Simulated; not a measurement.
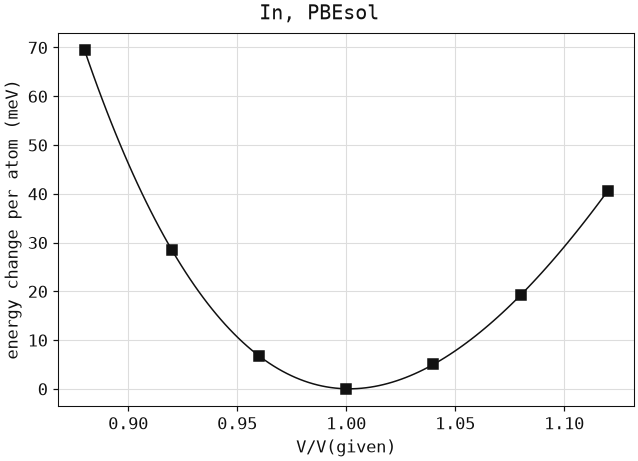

The figure shows the energy change per atom against V/V(given) for In, space group Fm-3m (No. 225).

Cell as given: a = 3.305 Å, b = 3.305 Å, c = 3.305 Å, α = 60.00°, β = 60.00°, γ = 60.00°; 1 atom.

Computed with an electronic-structure code: plane-wave DFT, scalar-relativistic PAW made under PBE with cores redone for the functional, no dispersion; the given relaxed cell is scaled uniformly, energy at zero smearing counts from the unscaled cell, pressure at the given Fermi-Dirac smearing is positive in compression. Level: PBEsol, no spin polarisation.

- wave cutoff: 420 eV
- smearing width: 0.1 eV
- k mesh: 13×13×13

V(given) is 25.53 Å³/atom.

How stiff is the solid, and where is its volume at rest?

Answer. A third-order Birch–Murnaghan fit gives V0 = 25.57 Å³/atom, B0 = 45.5 GPa and B′ = 5.1.

Timing: 7 timed runs behind this (PBEsol equation of state) took 0.83 to 1.2 s of wall time each (median 0.87 s), on 2 threads of Arm Neoverse V1. The hosts were shared, so the times are rough. The program was a development build.
